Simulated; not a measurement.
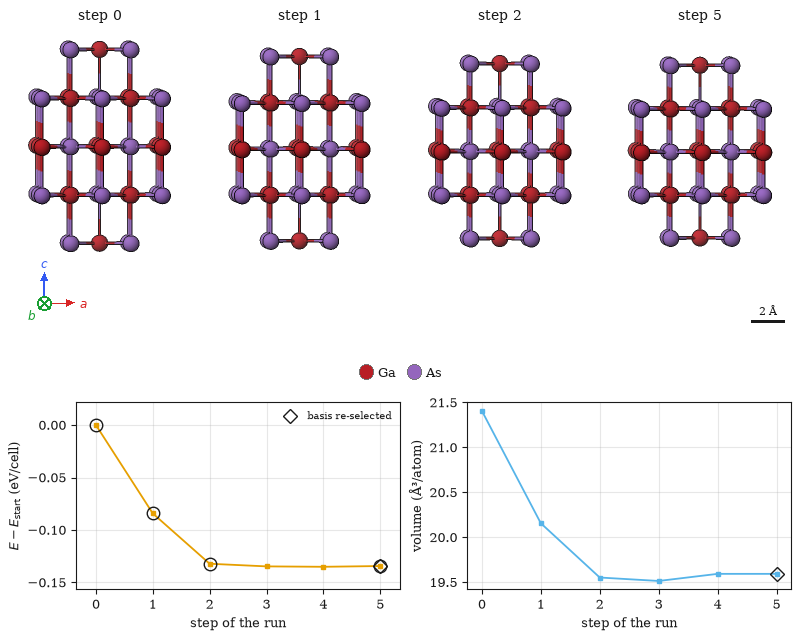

Frames of a relaxation of solid GaAs (a generated structure, set up in I4/mmm), marked on the history of the run. The picture is a ball-and-stick view of the conventional cell (2 times the calculation's cell), seen from a free direction. Lengths and directions refer to the drawn axes.

Computed with an electronic-structure code, DFT PBE, scalar-relativistic, plane waves, PAW.

The input:
```yaml
crystal:
  lattice:
    - [-1.88077396, 1.88077396, 3.02585088]
    - [1.88077396, -1.88077396, 3.02585088]
    - [1.88077396, 1.88077396, -3.02585088]
  atoms:
    - { symbol: Ga, position: [0.0, 0.0, 0.0] }
    - { symbol: As, position: [0.5, 0.5, 0.0] }
basis:
  ecutwfc: 420
kpoints:
  mp_grid: { grid: [20, 20, 20] }
hamiltonian:
  xc: pbe
scf:
  occupations: { method: gaussian, width: 0.1 }
output:
  forces: true
  stress: true
  eigenvalues: true
  write_density: true
  write_potential: true
  elf: true
  volumetric_format: npy
relax:
  adjacent_minimum: "off"
  f_tol: 0.01
  max_steps: 80
  cell: { stress_tol: 0.05 }
```

Launched with:
```bash
dft run input.yaml --threads 1 --pin off --max-ram 2048MiB --backend cpu --events-out ev --progress --plain --runs-dir out
```

Describe the path.

Answer. The atoms keep their places relative to the cell (all moves are under 0.005 Å). The volume changes by −8.5 %, with a = b 3.762 → 3.813 Å (+1.4 %), c 6.052 → 5.391 Å (−10.9 %). Among the contacts that change: Ga1–As2 3.026 → 2.695 Å, Ga1–As2 (another image) 2.660 → 2.696 Å. The space group (tolerance 0.01 Å) goes from I4/mmm (No. 139) to Fm-3m (No. 225). Over 4 accepted moves (5 points after the start) the energy falls by 0.134 eV per cell of the calculation. All forces vanish by symmetry, so only the cell relaxes. The pressure goes from −3.41 to −0.04 GPa. At 1 point the geometry stayed and the basis and grid were re-selected for the new cell (energy shift of 0.7 meV per cell of the calculation at most each time). The run took 3 min on 1 thread of AMD EPYC 7R43 64-Core Processor (Zen 3) (shared host), peak memory 0.78 GiB. Energy changes below include the shifts from bases selected anew. From step 0 to 1: volume −5.8 %, energy −84.2 meV per cell of the calculation. From step 1 to 2: volume −3.0 %, energy −47.9 meV per cell of the calculation. From step 2 to 5: volume +0.2 %, energy −2.2 meV per cell of the calculation.
